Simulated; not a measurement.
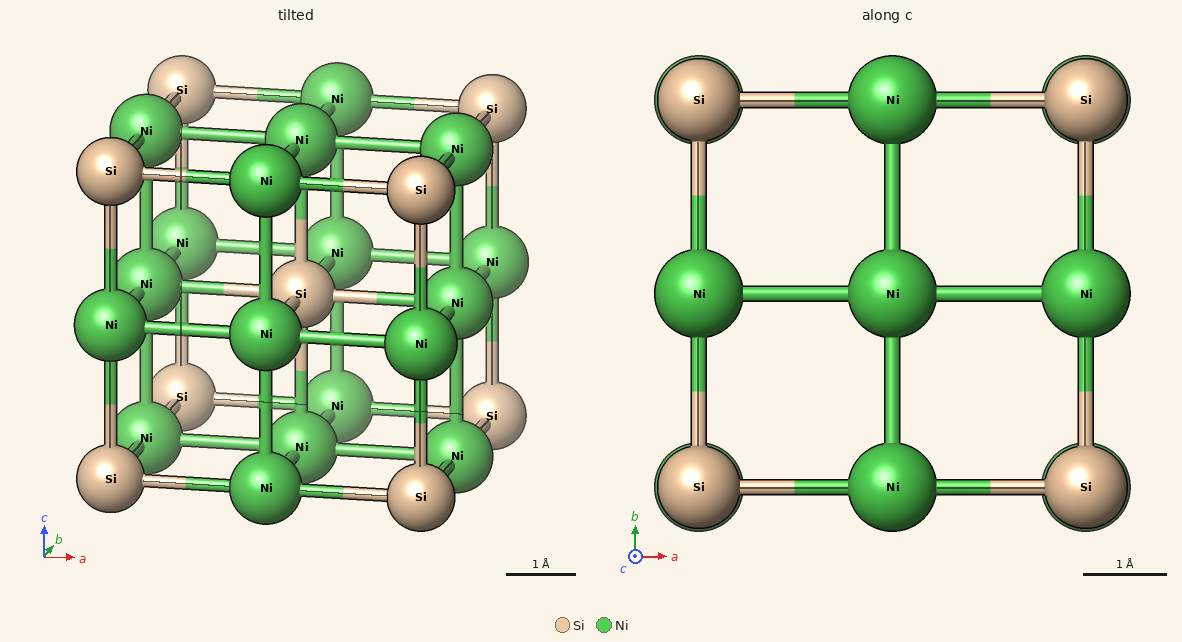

View slightly off an axis and along the c axis, drawn as a ball-and-stick model. The wireframe shows the conventional unit cell. Cell: a = 4.67 Å, b = 4.67 Å, c = 4.67 Å, α = 90.00°, β = 90.00°, γ = 90.00°.

The starting point was a random cell made by a generator, so it need not be a real form of the compound. Earlier steps of the study, as a rule a relaxation of our own, may have changed the cell and positions, so they can lie some per cent off the listed ones. It was run through an electronic-structure code as a DFT input.

Q: In words:

A: The solid is SiNi3. The symmetry is that of Im-3m (No. 229), on a body-centred cubic lattice. Cell content: 2 Si, 6 Ni, that is 2 formula units. The coordination shell of Si holds six Ni in an octahedral arrangement at about 2.3 Å. The neighbours of Ni are four Ni and two Si in an octahedral arrangement (about 2.3 Å to Ni, 2.3 Å to Si). The bonds build a three-dimensional framework.

The calculation used DFT PBE, scalar-relativistic, plane waves, PAW, with a 420 eV plane-wave basis, k-points about 0.14 Å⁻¹ apart, Gaussian smearing of 0.1 eV, no spin polarisation (a spin-restricted run, not always the ground state).

Q: Metal or not?

A: A metal: bands cross the Fermi level.

Q: State the Bader charges by element.

A: Si +0.45 e; Ni -0.15 e.

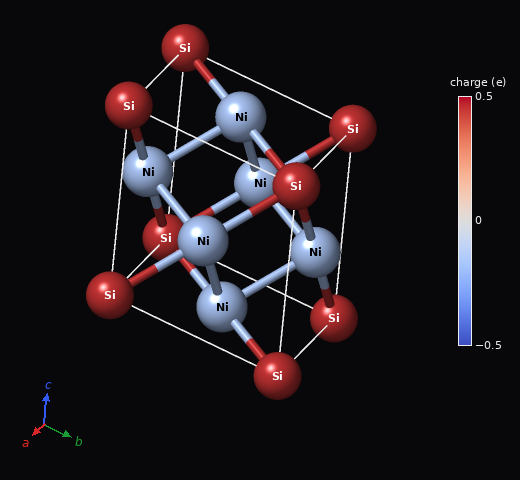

The atoms coloured by those charges. The run's cell of 4 atoms is drawn, so axes and origin can differ from the first picture.

Q: Is this the optimised geometry for these settings?

A: Yes. All forces vanish to within 0.01 eV/Å. The pressure is 0.0 GPa, close to zero.

Cost: a run of the PBE single point behind this (4 atoms in its input) took 58 s of wall time on one thread of Arm Neoverse V1, with a peak memory of 0.46 GiB. Launch command: `dft run input.yaml --threads 1 --pin off --max-ram 2560MiB --backend cpu --events-out ev --progress --plain --runs-dir out`. The host was shared with other jobs. The program was a development build.
